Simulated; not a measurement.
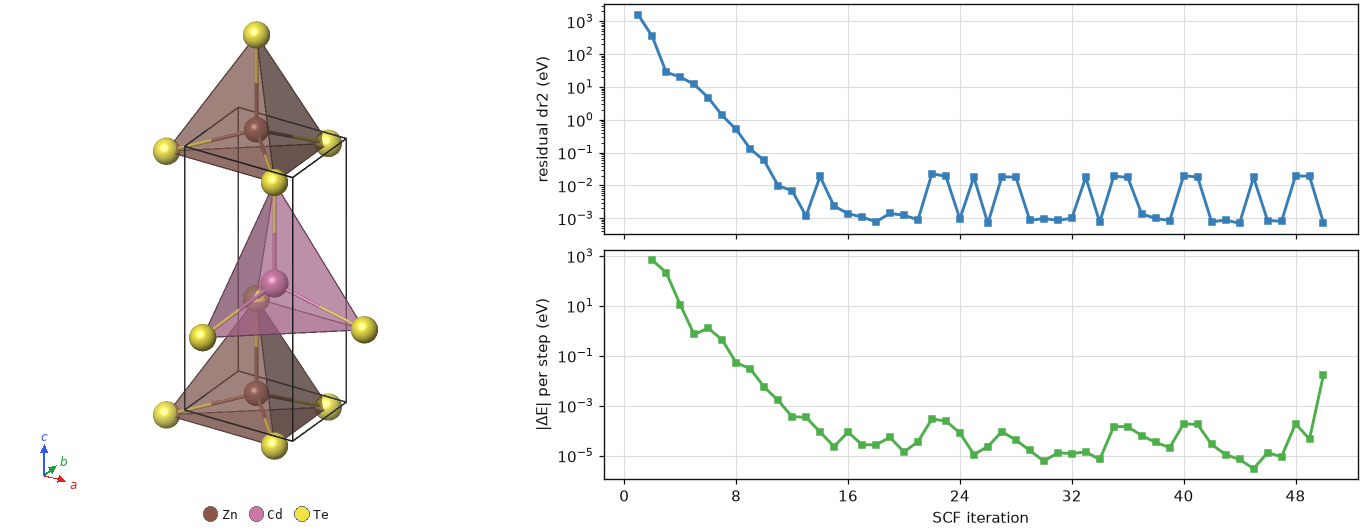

Beside the plot: the structure in its conventional cell.

The plot shows the SCF iterations of a calculation: density residual dr2, step-to-step change of the Harris–Foulkes energy. The starting density is a sum of atomic densities corrected by a trained network.

ZnCdTe2 (4 atoms in the cell), run with an electronic-structure code.

```
crystal:
  lattice:
    - [4.5099885102, 0.0, 0.0]
    - [-2.2549942551, 3.9057646206, 0.0]
    - [0.0, 0.0, 7.4542600148]
  atoms:
    - { symbol: Zn, position: [0.3333333333, 0.6666666667, 0.0038779866] }
    - { symbol: Cd, position: [0.6666666667, 0.3333333333, 0.5098395675] }
    - { symbol: Te, position: [0.3333333333, 0.6666666667, 0.3634828236] }
    - { symbol: Te, position: [0.6666666667, 0.3333333333, 0.8927996023] }
basis:
  ecutwfc: "80 eV"
kpoints:
  mp_grid: { grid: [6, 6, 4] }
hamiltonian:
  xc: pbe
scf:
  occupations: { method: fixed }
  max_iter: 50
output:
  forces: true
  eigenvalues: true
  stress: true
```

Launched with:
```bash
dft run input.yaml --threads 1 --pin off --max-ram 2560MiB --backend cpu --events-out ev --progress --plain --runs-dir out
```

**Was self-consistency reached?**

Not converged after 50 iterations. The residual goes from 1.6 × 10³ at the first step to 7 × 10⁻⁴ at the last.

**What lies behind the failure?**

The input holds a fault, a cutoff far too low: basis.ecutwfc set to 80 eV (from 420).

The run behind this (4 atoms in its input) lasted 9.3 s of wall time on one thread of Intel Xeon at 2.7 GHz, with a peak memory of 0.28 GiB. The host was shared, and the program was a development build.
